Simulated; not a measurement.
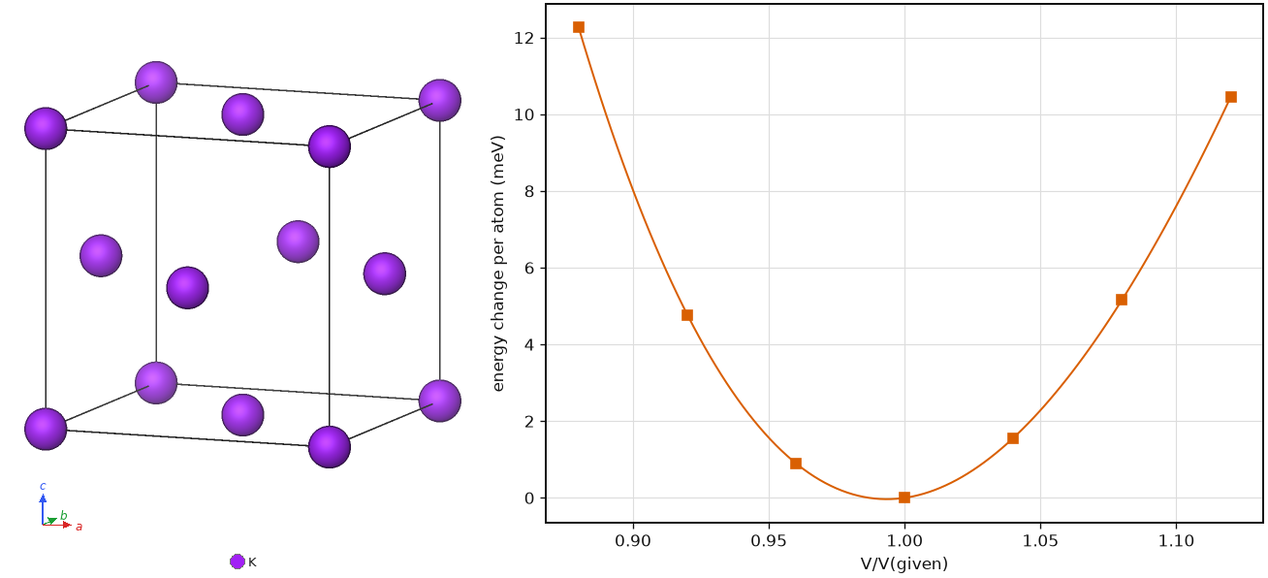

The plot gives the computed energy change per atom against V/V(given) for K, space group Fm-3m (No. 225). The conventional cell is drawn beside the plot.

Structure:
```xyz
1
Lattice="0.0000 3.4356 3.4356 3.4356 0.0000 3.4356 3.4356 3.4356 0.0000" Properties=species:S:1:pos:R:3 pbc="T T T"
K     0.0000    0.0000    0.0000
```

Calculation: plane-wave DFT, scalar-relativistic PAW made under PBE with cores redone for the functional, no dispersion; the given relaxed cell is scaled uniformly, energy at zero smearing counts from the unscaled cell, pressure at the given Fermi-Dirac smearing is positive in compression. Level: RPBE, no spin polarisation.

- wave cutoff: 420 eV
- smearing width: 0.1 eV
- k mesh: 9×9×9

V(given) is 81.11 Å³/atom.

From this curve and the settings, what does the calculation give for the pressure at the same points?

The pressure falls from 0.48 GPa at V/V(given) 0.88 to −0.28 GPa at 1.12, and changes sign near 1.00.

```
V/V(given)  pressure (GPa)
      0.88            0.48
      0.92            0.29
      0.96            0.13
      1.00           -0.01
      1.04           -0.12
      1.08           -0.21
      1.12           -0.28
```

Timing: 7 timed runs behind this (RPBE equation of state) needed 0.44 to 0.68 s of wall time each (median 0.46 s), on 2 threads of AMD EPYC 9R45 (Zen 5). The hosts were shared, and the program was a development build.
